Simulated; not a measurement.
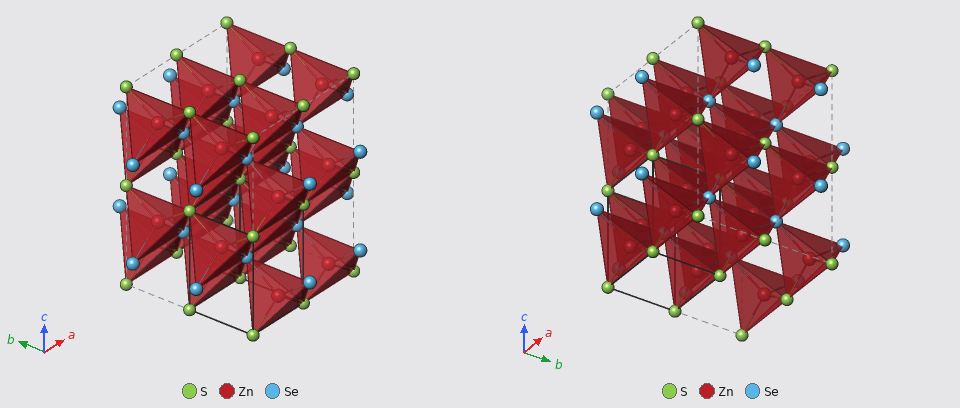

Polyhedra are drawn about Zn (bonds: S–Zn below 2.7 Å and Se–Zn below 2.8 Å); other atoms are plain spheres. Two views of the same piece.

Zn₂SeS (space group P-4m2, No. 115). Coordinates: the geometry relaxed with DFT, PBE, plane waves, PAW; the starting structure was generated, so it need not be a known form of this composition.

Sharing among the drawn polyhedra:

```tsv
site	polyhedron	corner-sharing neighbours	edge-sharing	face-sharing	bond (Å)
Zn	ZnS2Se2 tetrahedron	12	0	0	2.38–2.46
```

They form a three-dimensional framework of corner-sharing tetrahedra.

Time and hardware: the PBE relaxation behind this (4 atoms in its input) needed 23 s (wall time) on 2 threads of Arm Neoverse V1. The host was shared, so the time is rough. The program was a development build.
